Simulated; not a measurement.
# FePt$_{3}$: what the fields show

```
Fe Pt
1.0
     2.75102    0.00000    0.00000
    -1.37551    2.38245    0.00000
     0.00000    0.00000    9.12846
Fe Pt
1 3
Direct
  0.66667 0.33333 0.50000
  0.66667 0.33333 0.00000
  0.33333 0.66667 0.73123
  0.33333 0.66667 0.26877
```

Space group P-6m2; a structure generated by program, which may or may not match a known phase; spin-polarised.

Theory: DFT PBE, scalar-relativistic, plane waves, PAW.

In a PAW calculation such maps are meaningful between the atoms, not at the nuclei.

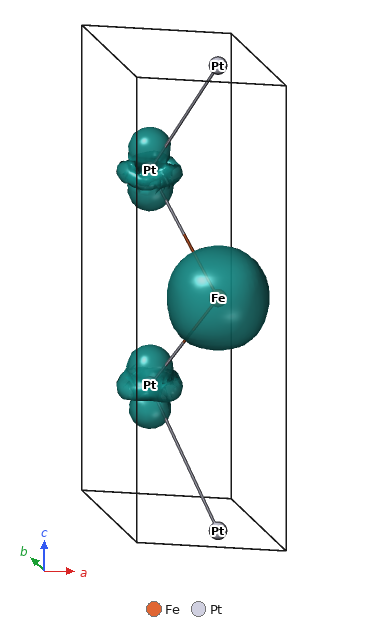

Figure 1. Isosurfaces of the spin density (up minus down) at +0.1 (teal) and −0.1 e/Å³ (pink), seen at an oblique angle. Sticks mark near contacts.

Question: Which atoms carry the moments, and with what signs?

Answer: The largest spin moments sit on Fe: +3.0 μB in one cell of 4 atoms, with smaller moments on other sites: Pt (up to +0.29 μB): parallel main moments, as the calculation's own cell holds one site of this kind. The cell of the calculation (4 atoms) carries 3.7 μB of net spin moment. Only one sign reaches the isovalue.

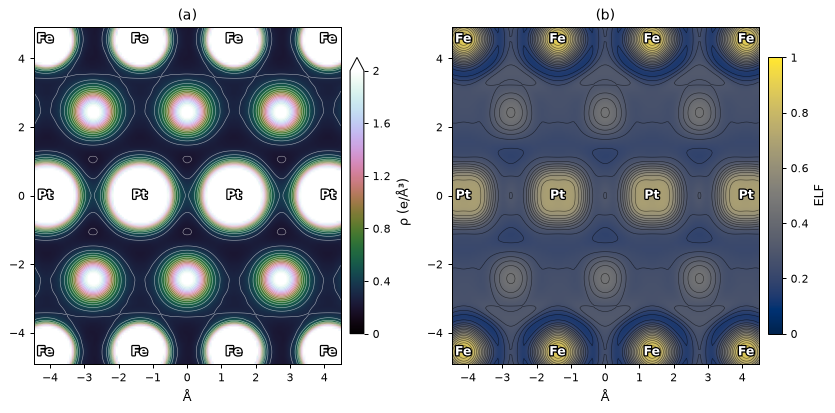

Figure 2. (a) valence charge density (pseudo); (b) ELF on the (010) plane of the conventional cell.

Question: Describe what can be read from this map.

Answer: The section cuts through Fe and Pt sites.
Atoms just off the plane (Pt, 0.8 Å away) can leave unmarked features too.
Fe–Fe (2.75 Å): ρ is about 0.22 e/Å³ halfway; the ELF is about 0.25 at the midpoint: no shared electron pair shows on this line.
Pt–Pt (2.75 Å): the density is about 0.39 e/Å³ at the midpoint; the ELF is about 0.30 at the midpoint: no shared electron pair shows on this line.
Between the atoms the lowest density in this plane is 0.2 e/Å³.
The features right at Fe and Pt lie inside the PAW spheres, where the map follows smoothed inner orbitals and isn't to be read closely.

Question: Does the calculation make it a metal, or give it a gap?

Answer: It is gapless in this calculation (a metal or semimetal).

Cost: the PBE cell relaxation behind this (4 atoms in its input) took 64 s (wall time) on 4 threads of Intel Xeon 6975P-C (Granite Rapids), with a peak memory of 0.89 GiB. Launch command: `dft run input.yaml --threads 4 --pin off --max-ram 8192MiB --backend cpu --events-out ev --progress --plain --runs-dir out`. The host was shared with other jobs. The program was a development build.
